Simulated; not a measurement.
Geometry relaxation of ZrSe2 (part 1 of 2)

The run: geometry relaxation of ZrSe2 (P-3m1, 3 atoms in the cell). Method and program: DFT PBE+D3(BJ), scalar-relativistic, plane waves, PAW, no spin polarisation.

The structure was built on a prototype by a generator; it need not be a known phase. Figures and captions count atoms from 1; the log counts them from 0 in places.

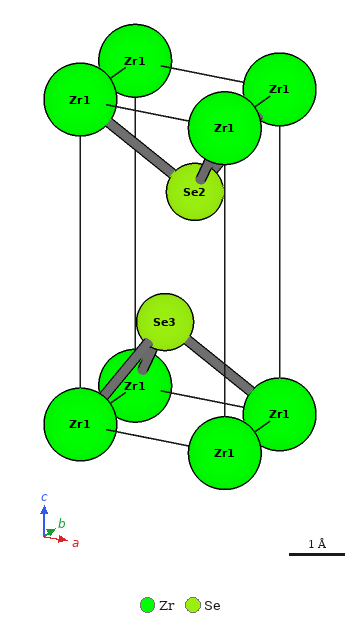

Figure 1. The input geometry (ball-and-stick view of the cell of the calculation, seen at an oblique angle; atoms are numbered from 1 in the order of the input). Near neighbours in the crystal (not all of them lie inside the picture): Zr has 6 Se at 2.69 Å; Se has 3 Zr at 2.69 Å.

### Input file
```yaml
crystal:
  lattice:
    - [3.7429142876, -2.8e-09, 0.0]
    - [-1.8714571413, 3.2414588587, 0.0]
    - [0.0, 0.0, 6.0247613572]
  atoms:
    - { symbol: Zr, position: [0.0, 0.0, 0.0] }
    - { symbol: Se, position: [0.6666666667, 0.3333333333, 0.7349506227] }
    - { symbol: Se, position: [0.3333333333, 0.6666666667, 0.2650493773] }
basis:
  ecutwfc: 420
kpoints:
  mp_grid: { grid: [15, 15, 8] }
hamiltonian:
  xc: pbe
  dispersion: d3bj
scf:
  occupations: { method: gaussian, width: 0.1 }
output:
  forces: true
  stress: true
  eigenvalues: true
  write_density: true
  write_potential: true
  elf: true
  volumetric_format: npy
relax:
  adjacent_minimum: "off"
  f_tol: 0.005
  max_steps: 80
  cell: { stress_tol: 0.05 }
```

Hardware: 2 threads of Intel Xeon @ 2.50GHz (Skylake/Cascade Lake), 64 GiB of memory available, shared host.

Launch command:
```bash
dft run input.yaml --threads 2 --pin off --max-ram 5120MiB --backend cpu --events-out ev --progress --plain --runs-dir out
```

### Log
```
Engine: dft, x86_64-unknown-linux-gnu
Pseudopotentials: kind: paw
Pseudopotential: Zr, paw, valence charge 12, recommended cutoff 420 eV (normal), Zr.paw
Pseudopotential: Se, paw, valence charge 16, recommended cutoff 420 eV (normal), Se.paw
Functional definition: PBE
  parameter kappa = 0.804
  parameter beta = 0.06672455060314922
  exchange = pbe_x(kappa = kappa, mu = beta*pi^2/3)
  correlation = pbe_c(beta = beta)
Crystal: 3 atoms, lattice volume = 73.095 Å³
Basis set: ecut = 420 eV, 1413 PW (Γ), exchange–correlation on 54×54×90 points (8 copies of the dense FFT grid, shifted against one another)
Bands: 27, of which v1, the nominal top of the filled ones, is band 22 counted from 1 (21 counted from 0)
Symmetry: 12 space group operations
Space group: P-3m1 (ITA 164), of the structure as read, at distance tolerance 4.2e-5 Å
k-points: 192 of 1800
Non-local potential: Zr, projectors of the file, l = 0: 3, l = 1: 2, l = 2: 2, l = 3: 2
Non-local potential: Se, projectors of the file, l = 0: 2, l = 1: 2, l = 2: 3, l = 3: 1
PAW form: soft (Blöchl's): semilocal exchange-correlation on the pseudo side does not see the compensation charge
PAW one-centre angular grid: Zr, 590 points (default); XC on 64 Gauss nodes
PAW one-centre angular grid: Se, 590 points (default); XC on 64 Gauss nodes
Initial density: superposition of atomic densities (neutral atoms: chi_scale 0, normalization atom), corrected by the library's trained network
Initial wavefunctions: pseudopotential atomic-orbital guess
Functional: x = pbe(κ = 0.804, μ = 0.2195149727645171), c = pbe(β = 0.06672455060314922)
SCF iter   1: F=—  HF=-15127.218600 eV  |F-HF|=—  |Δ(HF+E_count)|=         —  Δρ=1.23e-3  dr2=1.59e-3  ethr=1.77e-3  ⟨swp⟩=5.2  Hψ=20166  notcnv=0
preconditioner: auto → Kerker (q_TF=auto, 2.507 Å⁻¹)  [metal: Δε(μ)=0.054 eV  Ē_g=7.990 eV  σ=0.100 eV  W_gap=0.28  n_scr=22 (ndim 8)  ℏωp=17.4 eV  f_vac=0.028  D(μ)=0.11/eV (n_scr^D=0)]
SCF iter   2: F=—  HF=-15127.218622 eV  |F-HF|=—  |Δ(HF+E_count)|=   2.26e-5  Δρ=6.86e-4  dr2=3.15e-4  ethr=3.62e-6  ⟨swp⟩=2.0  Hψ=8957  notcnv=0
SCF iter   3: F=—  HF=-15127.218758 eV  |F-HF|=—  |Δ(HF+E_count)|=   1.36e-4  Δρ=2.15e-4  dr2=6.89e-5  ethr=7.16e-7  ⟨swp⟩=2.0  Hψ=8932  notcnv=0
SCF iter   4: F=—  HF=-15127.218764 eV  |F-HF|=—  |Δ(HF+E_count)|=   6.20e-6  Δρ=9.20e-5  dr2=1.58e-5  ethr=1.57e-7  ⟨swp⟩=3.0  Hψ=9523  notcnv=0
SCF iter   5: F=—  HF=-15127.218765 eV  |F-HF|=—  |Δ(HF+E_count)|=   1.09e-6  Δρ=3.51e-5  dr2=3.00e-6  ethr=3.60e-8  ⟨swp⟩=2.0  Hψ=6171  notcnv=0
SCF iter   6: F=—  HF=-15127.218765 eV  |F-HF|=—  |Δ(HF+E_count)|=   3.63e-7  Δρ=1.17e-5  dr2=2.47e-7  ethr=6.82e-9  ⟨swp⟩=2.0  Hψ=6185  notcnv=0
SCF iter   7: F=-15127.218765 eV  HF=-15127.218765 eV  |F-HF|=3.73e-9  |Δ(HF+E_count)|=   8.26e-8  Δρ=3.20e-6  dr2=1.58e-8  ethr=2.27e-10  ⟨swp⟩=10.5  Hψ=32534  notcnv=0
SCF 1 converged in 7 iterations: F = -15127.218765 eV  dr2 = 1.58e-8
  greatest PAW one-centre occupation: 1.000 electrons in one spin orbital (limit 2), on the Se atom at site 2 (counted from 0), in its partial waves of l = 2
relax step   1: F+E_penalty+E_count = -15127.21876542 eV  Δ(F+E_penalty+E_count) = +0.000e0 eV  max|allowed force component| = 2.091e-2 eV/Å  Δτ_max = 0.0000 Å  P = -0.248 GPa  Ω = 73.095 Å³  (7 SCF iters, dr2 threshold 1.00e-7 eV, accepted)
Crystal: 3 atoms, lattice volume = 72.616 Å³
Basis set: ecut = 420 eV, 1389 PW (Γ), exchange–correlation on 54×54×90 points (8 copies of the dense FFT grid, shifted against one another)
Initial density: handed on by an earlier stage of this run
Initial wavefunctions: those handed on with the density
iter 1 solved again at ethr=8.09e-6 eV; its pass at ethr=3.10e-3 eV (dr2=3.56e-3 eV) is discarded
SCF iter   1: F=—  HF=-15127.219372 eV  |F-HF|=—  |Δ(HF+E_count)|=         —  Δρ=1.05e-3  dr2=3.61e-3  ethr=8.09e-6  ⟨swp⟩=2.8  Hψ=22256  notcnv=0
preconditioner: auto → Kerker (q_TF=auto, 2.510 Å⁻¹)  [metal: Δε(μ)=0.032 eV  Ē_g=8.000 eV  σ=0.100 eV  W_gap=0.18  n_scr=22 (ndim 8)  ℏωp=17.4 eV  f_vac=0.027  D(μ)=0.16/eV (n_scr^D=0)]
SCF iter   2: F=—  HF=-15127.218907 eV  |F-HF|=—  |Δ(HF+E_count)|=   4.65e-4  Δρ=4.04e-4  dr2=7.30e-4  ethr=8.09e-6  ⟨swp⟩=1.0  Hψ=5193  notcnv=0
SCF iter   3: F=—  HF=-15127.218782 eV  |F-HF|=—  |Δ(HF+E_count)|=   1.25e-4  Δρ=1.73e-4  dr2=1.25e-4  ethr=1.66e-6  ⟨swp⟩=1.3  Hψ=5281  notcnv=0
SCF iter   4: F=—  HF=-15127.218762 eV  |F-HF|=—  |Δ(HF+E_count)|=   2.07e-5  Δρ=9.78e-5  dr2=2.23e-5  ethr=2.83e-7  ⟨swp⟩=2.7  Hψ=8436  notcnv=0
SCF iter   5: F=—  HF=-15127.218757 eV  |F-HF|=—  |Δ(HF+E_count)|=   4.27e-6  Δρ=5.00e-5  dr2=3.03e-6  ethr=5.08e-8  ⟨swp⟩=2.4  Hψ=8058  notcnv=0
SCF iter   6: F=-15127.218759 eV  HF=-15127.218759 eV  |F-HF|=1.42e-7  |Δ(HF+E_count)|=   1.50e-6  Δρ=1.34e-5  dr2=1.92e-7  ethr=6.11e-10  ⟨swp⟩=6.8  Hψ=34023  notcnv=0
SCF 2 converged in 6 iterations: F = -15127.218759 eV  dr2 = 1.92e-7
relax step   2: F+E_penalty+E_count = -15127.21875895 eV  Δ(F+E_penalty+E_count) = +6.469e-6 eV  max|allowed force component| = 3.154e-2 eV/Å  Δτ_max = 0.0003 Å  P = +0.326 GPa  Ω = 72.616 Å³  energy of the carried Pulay correction = +5.068e-5 eV  (6 SCF iters, dr2 threshold 2.69e-7 eV, rejected (line search))
Crystal: 3 atoms, lattice volume = 72.893 Å³
iter 1 solved again at ethr=2.41e-6 eV; its pass at ethr=3.10e-3 eV (dr2=1.06e-3 eV) is discarded
SCF iter   1: F=—  HF=-15127.219248 eV  |F-HF|=—  |Δ(HF+E_count)|=         —  Δρ=5.60e-4  dr2=1.06e-3  ethr=2.41e-6  ⟨swp⟩=2.0  Hψ=19477  notcnv=0
preconditioner: auto → Kerker (q_TF=auto, 2.508 Å⁻¹)  [metal: Δε(μ)=0.050 eV  Ē_g=8.005 eV  σ=0.100 eV  W_gap=0.26  n_scr=22 (ndim 8)  ℏωp=17.4 eV  f_vac=0.029  D(μ)=0.12/eV (n_scr^D=0)]
SCF iter   2: F=—  HF=-15127.219113 eV  |F-HF|=—  |Δ(HF+E_count)|=   1.35e-4  Δρ=2.25e-4  dr2=2.32e-4  ethr=2.40e-6  ⟨swp⟩=1.0  Hψ=5192  notcnv=0
SCF iter   3: F=—  HF=-15127.219074 eV  |F-HF|=—  |Δ(HF+E_count)|=   3.88e-5  Δρ=9.31e-5  dr2=3.27e-5  ethr=5.28e-7  ⟨swp⟩=1.9  Hψ=5555  notcnv=0
SCF iter   4: F=—  HF=-15127.219071 eV  |F-HF|=—  |Δ(HF+E_count)|=   3.19e-6  Δρ=4.68e-5  dr2=5.13e-6  ethr=7.44e-8  ⟨swp⟩=2.0  Hψ=6278  notcnv=0
SCF iter   5: F=—  HF=-15127.219070 eV  |F-HF|=—  |Δ(HF+E_count)|=   7.51e-7  Δρ=2.44e-5  dr2=9.03e-7  ethr=1.16e-8  ⟨swp⟩=2.9  Hψ=8672  notcnv=0
SCF iter   6: F=—  HF=-15127.219070 eV  |F-HF|=—  |Δ(HF+E_count)|=   8.88e-8  Δρ=6.37e-6  dr2=3.23e-8  ethr=2.05e-9  ⟨swp⟩=2.0  Hψ=6642  notcnv=0
SCF iter   7: F=—  HF=-15127.219070 eV  |F-HF|=—  |Δ(HF+E_count)|=   6.84e-8  Δρ=1.80e-6  dr2=4.75e-9  ethr=7.33e-11  ⟨swp⟩=2.0  Hψ=6753  notcnv=0
SCF iter   8: F=—  HF=-15127.219070 eV  |F-HF|=—  |Δ(HF+E_count)|=   8.40e-9  Δρ=8.03e-7  dr2=7.18e-10  ethr=1.08e-11  ⟨swp⟩=2.0  Hψ=6654  notcnv=0
SCF iter   9: F=—  HF=-15127.219070 eV  |F-HF|=—  |Δ(HF+E_count)|=   1.13e-9  Δρ=1.95e-7  dr2=3.34e-11  ethr=1.63e-12  ⟨swp⟩=2.0  Hψ=6726  notcnv=0
SCF iter  10: F=-15127.219070 eV  HF=-15127.219070 eV  |F-HF|=5.46e-12  |Δ(HF+E_count)|=  3.64e-11  Δρ=6.00e-8  dr2=2.70e-12  ethr=1.00e-12  ⟨swp⟩=5.4  Hψ=20490  notcnv=0
SCF 3 converged in 10 iterations: F = -15127.219070 eV  dr2 = 2.70e-12
relax step   3: F+E_penalty+E_count = -15127.21907029 eV  Δ(F+E_penalty+E_count) = -3.049e-4 eV  max|allowed force component| = 4.845e-4 eV/Å  Δτ_max = 0.0003 Å  P = +0.001 GPa  Ω = 72.893 Å³  energy of the carried Pulay correction = +2.137e-5 eV  (10 SCF iters, accepted)
Basis set: ecut = 420 eV, 1413 PW (Γ), exchange–correlation on 50×50×90 points (8 copies of the dense FFT grid, shifted against one another)
Initial wavefunctions: pseudopotential atomic-orbital guess (no wavefunctions were taken with the density)
iter 1 solved again at ethr=5.95e-8 eV; its pass at ethr=3.10e-3 eV (dr2=2.62e-5 eV) is discarded
SCF iter   1: F=—  HF=-15127.218880 eV  |F-HF|=—  |Δ(HF+E_count)|=         —  Δρ=1.12e-4  dr2=1.89e-7  ethr=5.95e-8  ⟨swp⟩=3.2  Hψ=34277  notcnv=0
preconditioner: auto → Kerker (q_TF=auto, 2.508 Å⁻¹)  [metal: Δε(μ)=0.034 eV  Ē_g=7.995 eV  σ=0.100 eV  W_gap=0.19  n_scr=22 (ndim 8)  ℏωp=17.4 eV  f_vac=0.030  D(μ)=0.13/eV (n_scr^D=0)]
SCF iter   2: F=—  HF=-15127.219004 eV  |F-HF|=—  |Δ(HF+E_count)|=   1.24e-4  Δρ=5.66e-5  dr2=4.84e-8  ethr=4.30e-10  ⟨swp⟩=2.0  Hψ=6818  notcnv=0
SCF iter   3: F=—  HF=-15127.219049 eV  |F-HF|=—  |Δ(HF+E_count)|=   4.54e-5  Δρ=7.11e-7  dr2=3.84e-10  ethr=1.10e-10  ⟨swp⟩=2.0  Hψ=6603  notcnv=0
SCF iter   4: F=—  HF=-15127.219049 eV  |F-HF|=—  |Δ(HF+E_count)|=   4.44e-9  Δρ=2.03e-7  dr2=5.78e-11  ethr=1.00e-12  ⟨swp⟩=6.7  Hψ=28564  notcnv=0
SCF iter   5: F=-15127.219049 eV  HF=-15127.219049 eV  |F-HF|=9.09e-12  |Δ(HF+E_count)|=  1.89e-10  Δρ=8.15e-8  dr2=1.54e-11  ethr=1.00e-12  ⟨swp⟩=5.1  Hψ=22246  notcnv=0
SCF 4 converged in 5 iterations: F = -15127.219049 eV  dr2 = 1.54e-11
relax step   4: F+E_penalty+E_count = -15127.21904927 eV  Δ(F+E_penalty+E_count) = +2.102e-5 eV  max|allowed force component| = 4.736e-4 eV/Å  Δτ_max = 0.0000 Å  P = +0.001 GPa  Ω = 72.893 Å³  stress off target by 4.53e-3 GPa  SCF on the basis re-selected at this cell (its energy is not comparable with the rows above)  (5 SCF iters)
```

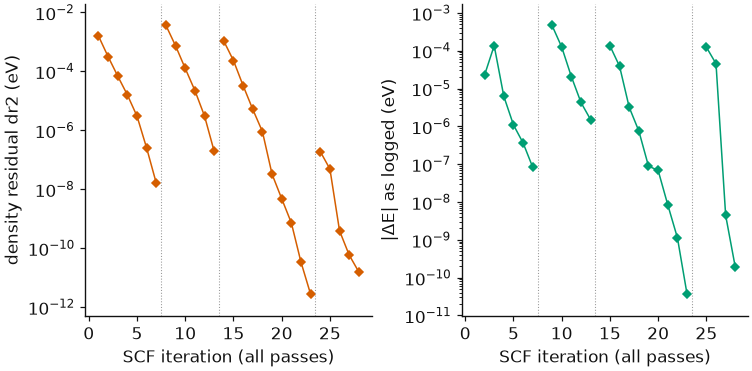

Figure 2. Convergence of the self-consistent field: density residual dr2 and size of the energy change against the SCF iteration. The dotted lines part the SCF passes of the relaxation: geometry steps, rejected trials and re-solves on a re-selected basis. The passes take 7, 6, 10 and 5 iterations.

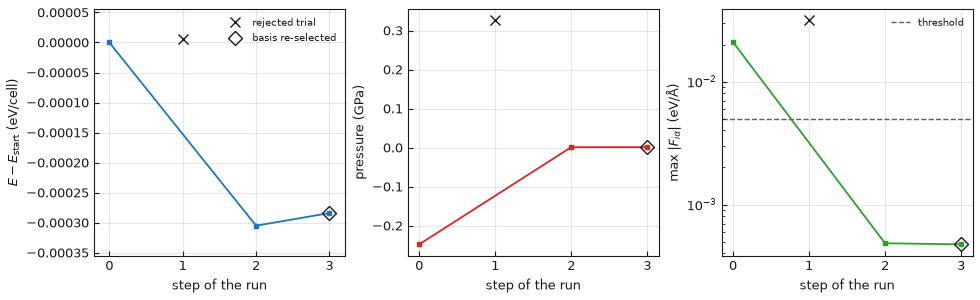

Figure 3. Progress of the relaxation, step by step (the first geometry is step 0 here and step 1 in the log). No atom moves by more than 0.005 Å relative to the cell. The volume changes by −0.3 %, with a = b 3.743 → 3.735 Å (−0.2 %), c 6.025 → 6.032 Å (+0.1 %). The space group stays P-3m1 (No. 164). Over 2 geometry steps the energy falls by 0.3 meV per cell of the calculation. The largest force component goes from 0.021 to 0.00047 eV/Å. Pressure: −0.25 GPa at the start and 0.00 GPa at the end. The line search rejected the trial step at point 1 (counted from 0) and went back. A last SCF at the same geometry on a re-selected plane-wave basis shifts the energy by +0.0 meV per cell of the calculation.
